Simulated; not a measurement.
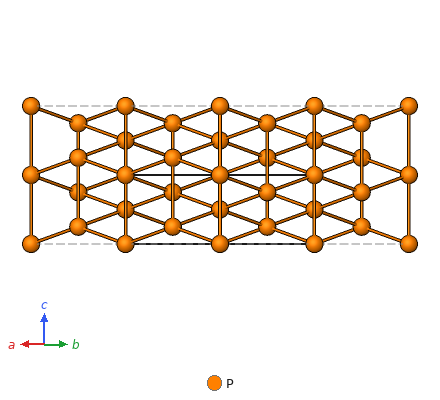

P (I4_1/amd, No. 141): coordinates from a relaxation with DFT PBE, scalar-relativistic, plane waves, PAW; the starting structure was generated, so it need not be a known form of this composition.

```
P
1.0
     4.88422    0.00000    0.00000
     0.00000    4.88422    0.00000
     0.00000    0.00000    2.52213
P
4
Cartesian
  0.0000 0.0000 0.0000
  0.0000 2.4421 0.6305
  2.4421 2.4421 1.2611
  2.4421 0.0000 1.8916
```

Question: What will a Z-contrast image along [110] show? The image is simulated as a sum over atoms of Z^1.7, blurred by a 0.58 Å probe (no channelling). The probe carries 15 % of its weight in a tail 2.5 times as wide.

Answer: The columns repeat on a centred rectangular net of 1.26 × 3.45 Å (plane group c2mm). All columns are alike (P). The shortest distance between visible columns is 1.26 Å in projection. Along the beam the structure repeats every 6.91 Å (by the cell; the image doesn't show it).

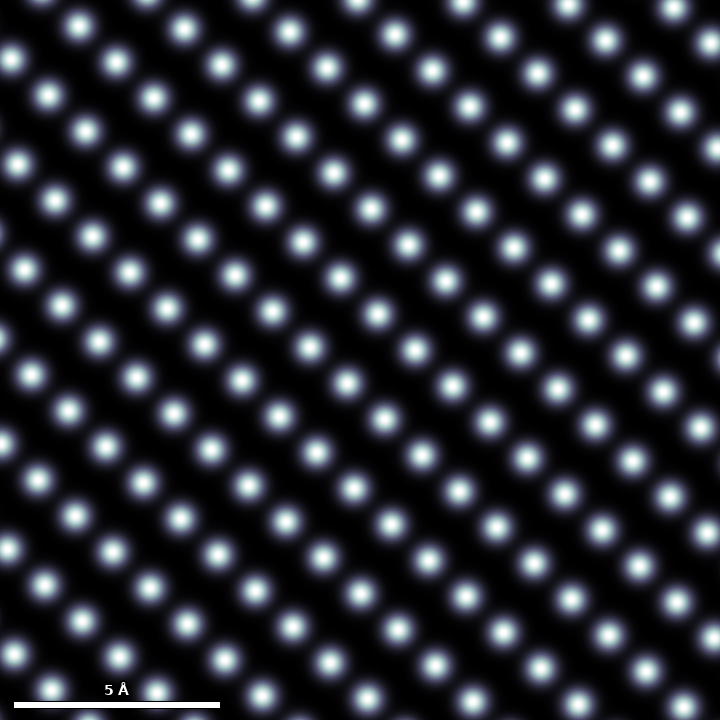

The simulated image.

The PBE cell relaxation behind this (2 atoms in its input) needed 4.1 min of wall time on one thread (processor not recorded). The program was a development build.
